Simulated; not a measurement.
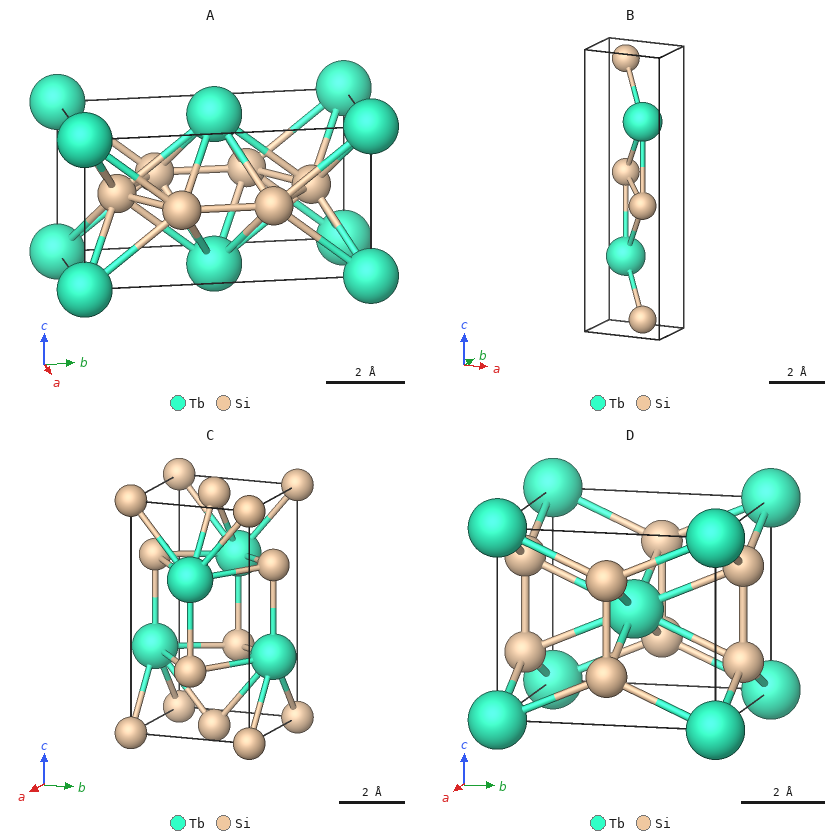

Four structures of TbSi2, each relaxed to rest (conventional cells in solid outline, small ones repeated, each panel with its own scale). Method: DFT PBE, scalar-relativistic, plane waves, PAW; 4f electrons in the core of a trivalent norm-conserving potential, without spin polarisation (spin-restricted runs, not always the ground states).

**What are the structures shown?**

A: 6 atoms a cell on a base-centred orthorhombic lattice, Cmmm; B: 6 atoms a cell on a primitive hexagonal lattice, P6_3/mmc; C: 6 atoms a cell on a primitive tetragonal lattice, P4/nmm; D: 6 atoms a cell on a body-centred tetragonal lattice, I4/mmm.

**Which of these is lowest in energy, and how far above it do the others lie?**

A, then B (+47 meV/atom), C (+296 meV/atom) and D (+491 meV/atom), energies at zero smearing.

**Collect the results in a table.**

| panel | structure | E − E(lowest) (meV/atom) | volume (Å³/atom) | gap (eV) |
| --- | --- | --- | --- | --- |
| A | Cmmm | 0 | 19.5 | metal |
| B | P6_3/mmc | 47 | 21.2 | metal |
| C | P4/nmm | 296 | 19.6 | metal |
| D | I4/mmm | 491 | 23.8 | metal |

Some of these may be structure types tried for this composition rather than known phases, and the most stable form need not be among them. Gaps are taken on the k-mesh, the band path or extra points of each run.

Wall times: PBE single point (6 atoms), 50 s; PBE cell relaxation (3 runs, 3 to 6 atoms), 1.8 to 4.4 min each. They ran on one thread of Arm Neoverse V2. Launch command: `dft run input.yaml --threads 1 --pin off --max-ram 2560MiB --backend cpu --events-out ev --progress --plain --runs-dir out`. Each time covers all that its run computed. The hosts were shared, and the program was a development build.
